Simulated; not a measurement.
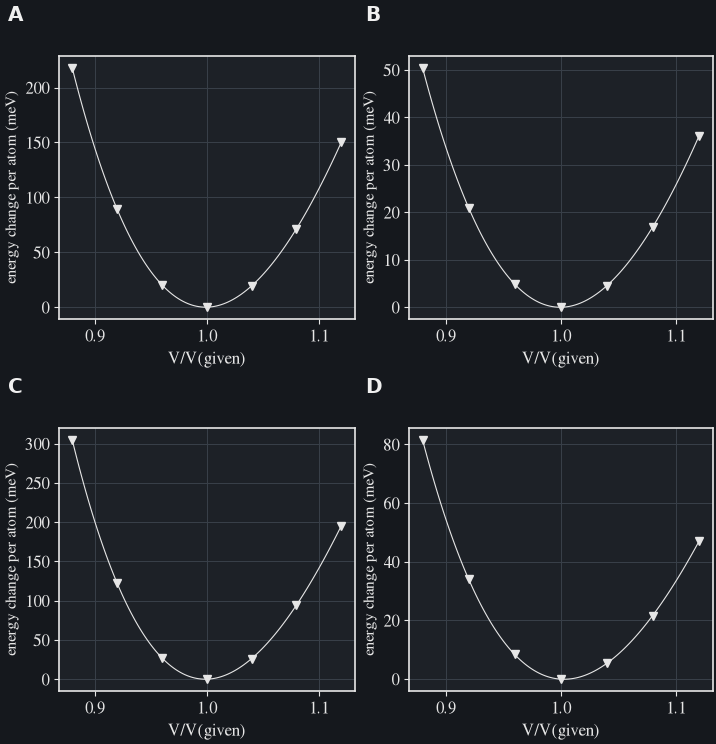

Each panel shows the energy change per atom against V/V(given) for one of these solids: Be, P6/mmm (No. 191), 8.1 Å³/atom; Ir, P6_3/mmc (No. 194), 14.2 Å³/atom; Mo, P6_3/mmc (No. 194), 15.9 Å³/atom; Sn, P6_3/mmc (No. 194), 27.1 Å³/atom.

Method: plane-wave DFT, scalar-relativistic PAW made under PBE with cores redone for the functional, no dispersion; the given relaxed cell is scaled uniformly, energy at zero smearing counts from the unscaled cell, pressure at the given Fermi-Dirac smearing is positive in compression. Level: r2SCAN, no spin polarisation.

### Match the panels to the solids.

A is Mo (energy change per atom from 0 meV to 218 meV, V0 15.92 Å³/atom, B0 250 GPa); B is Be (energy change per atom from 0.00 meV to 50.47 meV, V0 8.067 Å³/atom, B0 117 GPa); C is Ir (energy change per atom from 0 meV to 305 meV, V0 14.22 Å³/atom, B0 376 GPa); D is Sn (energy change per atom from 0.00 meV to 81.61 meV, V0 27.22 Å³/atom, B0 50 GPa).

Run times: 28 timed runs behind this (r2SCAN equation of state; inputs of 3 to 4 atoms) took 4.9 to 50 s of wall time each (median 22 s), on one thread of Intel Xeon Platinum 8259CL (Skylake/Cascade Lake). The hosts were shared, and the program was a development build.
